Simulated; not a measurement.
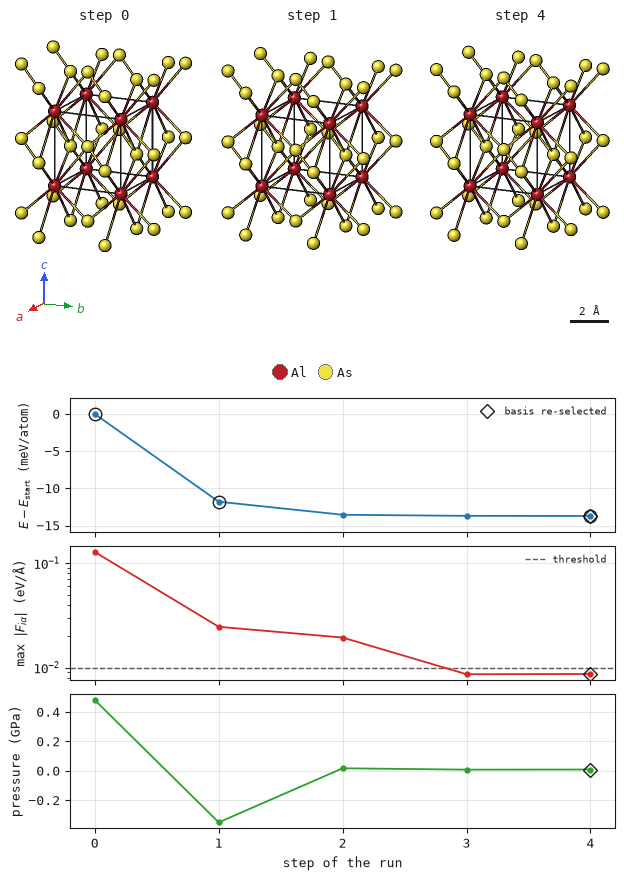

Frames of a relaxation of a crystal of AlAs$_{2}$ (a generated structure, set up in P-4m2), marked on the history of the run. The picture is a ball-and-stick view of the cell of the calculation, seen from a free direction.

These are results of an electronic-structure code, DFT PBE, scalar-relativistic, plane waves, PAW, not measurements. (plane-wave cutoff 420 eV; k-point mesh 12 × 12 × 12; occupations gaussian; smearing width 0.1 eV; no spin polarisation; cell and atoms relaxed; force threshold 0.01 eV/Å; at most 80 steps)

Question: What happens along the run?

Answer: The energy falls by 13.7 meV per atom in 3 accepted moves (4 points after the start). The largest force component goes from 0.13 to 0.0087 eV/Å. The pressure goes from 0.48 to 0.01 GPa. At 1 point the geometry stayed and the basis and grid were re-selected for the new cell (energy shift of less than 0.05 meV per atom at most each time). The largest moves relative to the cell, 0.054 Å, are those of As atoms. Al stays in place. The drawn cell changes as follows: a = b 3.915 → 3.977 Å (+1.6 %), c 4.115 → 3.960 Å (−3.8 %); the volume changes by −0.7 %. Among the contacts that change: Al–As 3.086 → 2.996 Å, Al–As 2.613 → 2.629 Å. The space group stays P-4m2 (No. 115). Energy changes below include the shifts from bases selected anew. From step 0 to 1: As atoms move most (0.05 Å), volume −0.4 %, energy −11.8 meV per atom. From step 1 to 4: volume −0.3 %, energy −1.9 meV per atom.

```
step  E − E(0), meV/atom  largest force component, eV/Å  pressure, GPa  volume, Å³/atom                      note
   0                0.00                         0.1284           0.48           21.031                          
   1              -11.80                         0.0246          -0.35           20.943                          
   2              -13.55                         0.0194           0.02           20.901                          
   3              -13.70                         0.0086           0.01           20.882                          
   4              -13.71                         0.0087           0.01           20.882  same geometry, new basis
```

Time and hardware: the PBE cell relaxation behind this (3 atoms in its input) took 2.8 min of wall time on one thread of Arm Neoverse V1, with a peak memory of 0.54 GiB. Launch command: `dft run input.yaml --threads 1 --pin off --max-ram 2048MiB --backend cpu --events-out ev --progress --plain --runs-dir out`. The host was shared, and the program was a development build.
